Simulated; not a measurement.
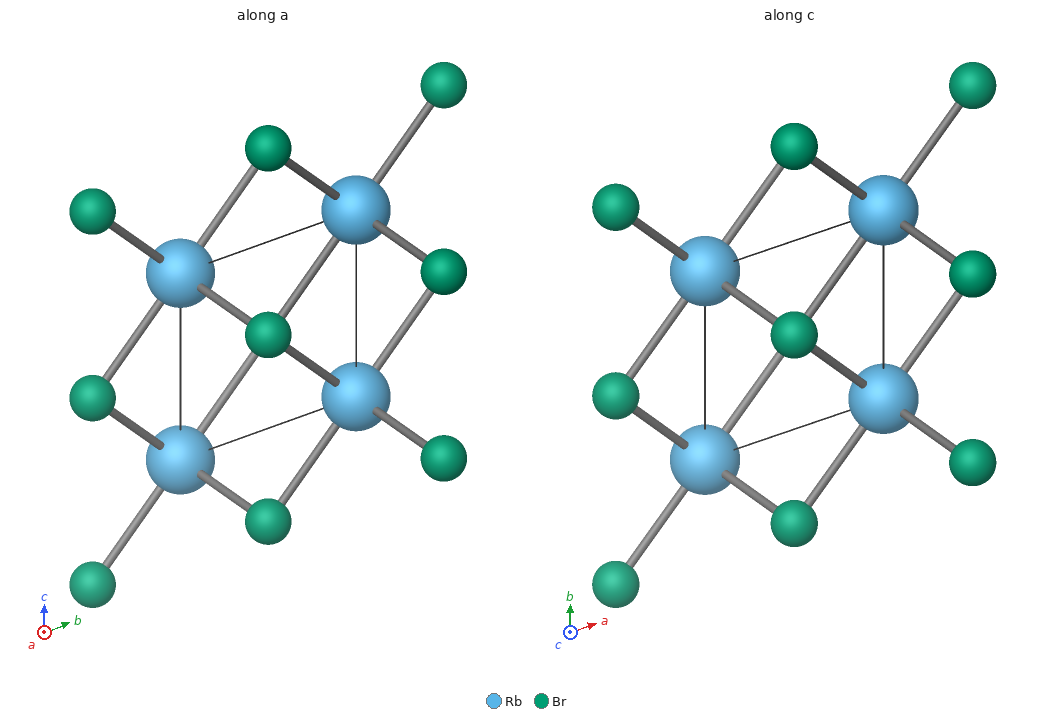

Figure: ball-and-stick view along the a axis and along the c axis. One simulation cell is framed, with atoms on its boundary repeated. Some neighbours outside the box are added.

The input file of the run:
```yaml
crystal:
  lattice:
    - [0.0, 3.4954343121, 3.4549664704]
    - [3.4954343121, 0.0, 3.4549664704]
    - [3.4954343121, 3.4954343121, 0.0]
  atoms:
    - { symbol: Rb, position: [0.0, 0.0, 0.0] }
    - { symbol: Br, position: [0.5, 0.5, 0.5] }
kpoints:
  mp_grid: { grid: [4, 4, 4] }
hamiltonian:
  xc: pbe
scf:
  occupations: { method: fixed }
gw:
  n_empty_bands: 352
  ecut_chi: 150
  qp_bands: [v2, c2]
  qp_kpoints: band_edges
  screening: { model: contour_deformation }
```

The calculation: unnamed code, G0W0 on PBE, plane waves, PAW, with a cutoff energy of 420 eV, Brillouin-zone sampling on a 4×4×4 mesh, no spin polarisation.

### What does the calculation say: metal or gapped?

An insulator with a GW gap of 6.77 eV on the k-mesh; by the Kohn–Sham levels that the GW step starts from, with a gap of 4.24 eV, direct.

The structure was taken from a structure type filled with these elements by a generator (whether the compound takes this form wasn't checked). Earlier steps of the study may have refined or changed the cell and positions. The program was used for an electronic-structure calculation on it.

The run behind this (2 atoms in its input) took 3.3 min on 2 threads (processor not recorded). The program was a development build.
